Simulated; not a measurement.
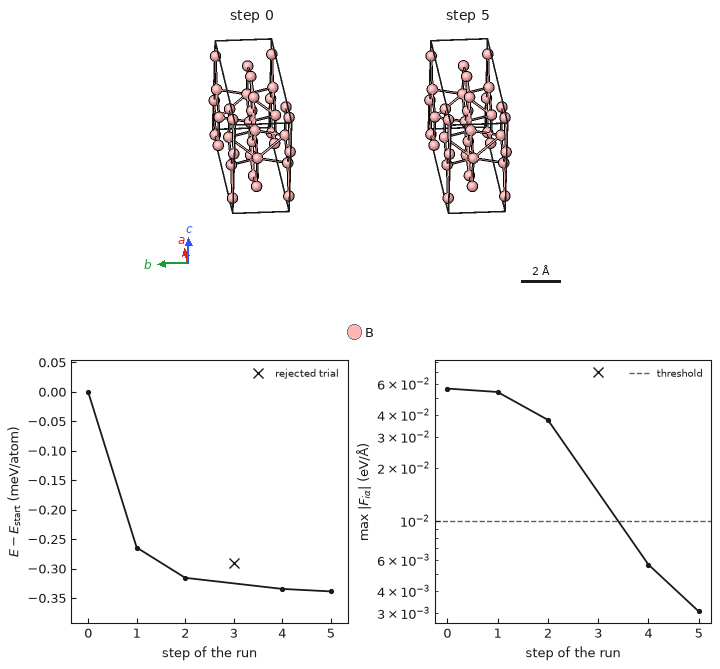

First and last geometry of a relaxation of solid B (a generated structure, set up in C2/m), with the history of the run. Style: ball-and-stick. Shown: the conventional cell (2 times the calculation's cell), from a free direction. Lengths and directions refer to the drawn axes.

These are results of an electronic-structure code, DFT PBE, scalar-relativistic, plane waves, PAW, not measurements. Set-up: plane-wave cutoff 420 eV; k-point mesh 14 × 14 × 8; occupations gaussian; smearing width 0.1 eV; no spin polarisation; cell and atoms relaxed; force threshold 0.01 eV/Å; at most 80 steps.

> Read the history and describe the run.

The run was cut off at its time limit before the program reported convergence, but its last step already meets the force threshold: the largest component is 0.0031 eV/Å against 0.01 eV/Å. The pressure is within 0.02 GPa of its target. The largest moves relative to the cell, 0.006 Å, are those of B atoms. Cell: a 11.328 → 11.334 Å (+0.1 %), b 2.906 → 2.919 Å (+0.5 %), c 5.704 → 5.685 Å (−0.3 %), β 104.7° → 104.6°. Volume +0.3 %. Some distances before and after: B–B 1.597 → 1.590 Å, B–B 1.903 → 1.909 Å. The space group stays C2/m (No. 12). The energy falls by 0.3 meV per atom in 4 accepted moves (5 points after the start). The largest force component goes from 0.056 to 0.0031 eV/Å. Pressure: −0.03 GPa at the start and 0.02 GPa at the end. The line search rejected the trial step at point 3 of the run, counted from 0.

The PBE cell relaxation behind this (12 atoms in its input) was stopped at its time limit after 7.3 min of wall time on one thread of Arm Neoverse V1, with a peak memory of 1 GiB. The command was `dft run input.yaml --threads 1 --pin off --max-ram 2560MiB --backend cpu --events-out ev --progress --plain --runs-dir out`. The host was shared, so the time is rough. The program was a development build.
